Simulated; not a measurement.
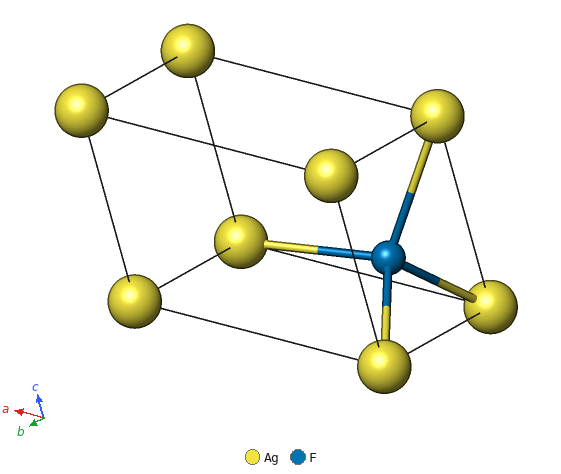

A ball-and-stick rendering, viewed from a general direction. The frame is the simulation cell; atoms at its boundary are shown with their periodic copies.

The program read this input:
```yaml
crystal:
  lattice:
    - [0.0, 2.6741814723, 2.6741814723]
    - [2.6741814723, 0.0, 2.6741814723]
    - [2.6741814723, 2.6741814723, 0.0]
  atoms:
    - { symbol: Ag, position: [0.0, 0.0, 0.0] }
    - { symbol: F, position: [0.25, 0.25, 0.25] }
kpoints:
  mp_grid: { grid: [4, 4, 4] }
  band_path:
    path:
      - [0.0, 0.0, 0.0]
      - [-0.5, -0.5, 0.0]
      - [-0.375, -0.375, 0.25]
      - [-0.375, 0.0, 0.375]
      - [0.0, 0.0, 0.5]
      - [-0.5, -0.25, 0.25]
    npoints: 1
hamiltonian:
  xc: hse06
scf:
  occupations: { method: fixed }
  n_extra_bands: 8
magnetization:
  noncollinear: true
  spin_orbit: true
output:
  eigenvalues: true
```
Run as:
```sh
dft run input.yaml --threads 2 --pin off --max-ram 2211MiB --backend cpu --events-out ev --progress --plain --runs-dir out
```

The calculation used DFT, HSE06 with spin-orbit coupling, plane waves, PAW, with a basis cut at 420 eV, 4×4×4 k-mesh, no moments seeded, so the run stays non-magnetic, spinor wavefunctions.

Is it conducting or gapped at this level?

A semiconductor at this level, with a gap of 1.73 eV, direct.

The cell started as a structure type filled with these elements by a generator (whether the compound takes this form wasn't checked). Earlier steps of the study may have refined or changed the cell and positions. The program was used for an electronic-structure calculation on it.

Time and hardware: the run behind this (2 atoms in its input) took 42 s (wall time) on 2 threads of Arm Neoverse V2, with a peak memory of 0.85 GiB. The host was shared, so the time is rough. The program was a development build.
